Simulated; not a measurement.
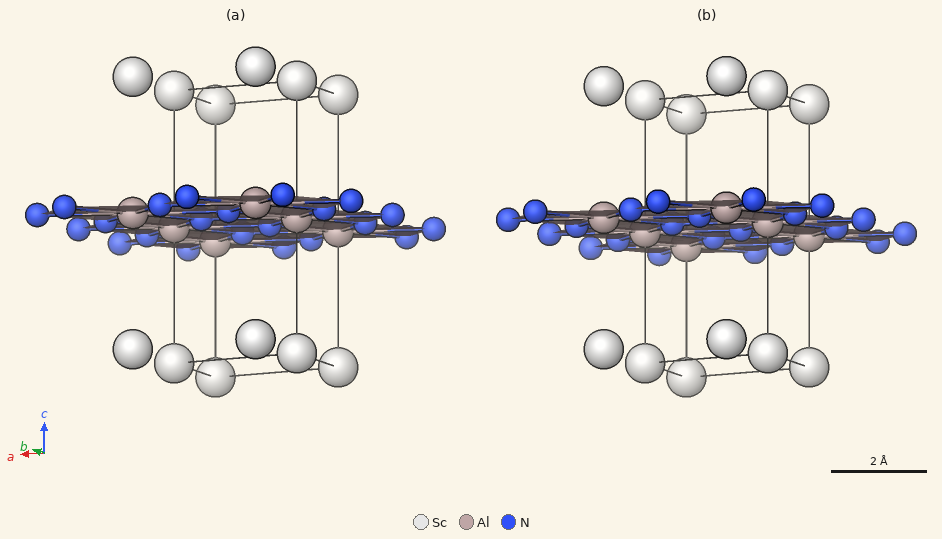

The structure of a crystal of ScAlN2 (a generated structure, set up in P6/mmm) (coarse preliminary run) before (left) and after (right) a relaxation, at one scale.

A polyhedral model of the cell of the calculation, repeated 1 × 2 × 1 with one cell outlined, seen from a free direction.

Computed with DFT PBE, scalar-relativistic, plane waves, PAW. (plane-wave cutoff 420 eV; k-point mesh 6 × 6 × 4; occupations gaussian; smearing width 0.1 eV; no spin polarisation; cell and atoms relaxed; force threshold 0.04 eV/Å; at most 70 steps)

Question: Describe what moved and what it gained.

Answer: Over 3 accepted moves (4 points after the start) the energy falls by 3.2 meV per atom. All forces vanish by symmetry, so only the cell relaxes. Pressure: −1.30 GPa at the start and −0.08 GPa at the end. At 1 point the geometry stayed and the basis and grid were re-selected for the new cell (energy shift of 0.8 meV per atom at most each time). The atoms keep their places relative to the cell (all moves are under 0.005 Å). Cell: a = b unchanged at 3.604 Å, c 5.776 → 5.576 Å (−3.5 %). Volume −3.4 %. Some distances before and after: Al–Sc 2.888 → 2.788 Å. The space group stays P6/mmm (No. 191).

Limits of the set-up: without a dispersion correction the spacing of layers or molecules that only dispersion holds together is unreliable.

The PBE cell relaxation behind this (4 atoms in its input) needed 17 s of wall time on one thread of Intel Xeon at 2.5 GHz (Skylake/Cascade Lake), with a peak memory of 0.37 GiB. Launch command: `dft run input.yaml --threads 1 --pin off --max-ram 2560MiB --backend cpu --events-out ev --progress --plain --runs-dir out`. The host was shared, and the program was a development build.
